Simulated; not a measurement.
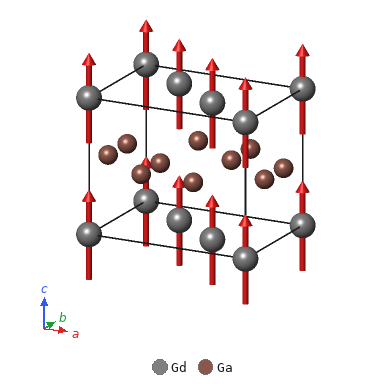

We look at a spheres-only model of the crystal slightly off an axis. The simulation cell is outlined; an atom on or near a face, edge or corner is repeated at each equivalent position. Arrows are the site magnetic moments above 0.25 μB; longer means larger, in their computed directions (spin part only); red points roughly along the largest moment (counted as +), blue roughly against it and purple across it.

This is the state reached for GdGa₂. Setup: unnamed code, DFT PBE+U, spin-orbit coupling, plane waves, PAW; plane-wave cutoff 420 eV, k-points on a 4×4×4 grid, Gaussian smearing of 0.05 eV, U_eff = 6.00 eV on Gd f, spinor wavefunctions.

Q: Classify the order and state the moments.

A: Ferromagnetic (within this cell). Site moments: 3 Gd +6.8 μB. The net spin moment of the whole cell is 21.8 μB, including what lies between the atoms and on sites without an arrow.

The model was built from a structure type known for this compound. Earlier steps of the study, as a rule a relaxation of our own, may have changed the cell and positions, so they can lie some per cent off the listed ones. The program was used for an electronic-structure calculation on it.

Time and hardware: the PBE+U single point with spin-orbit coupling behind this (9 atoms in its input) took 3 min of wall time on 8 threads of Arm Neoverse N1, with a peak memory of 5 GiB. Launch command: `dft run input.yaml --threads 8 --pin off --max-ram 15360MiB --backend cpu --events-out ev --progress --plain --runs-dir out`. The host was shared, so the time is rough. The program was a development build.
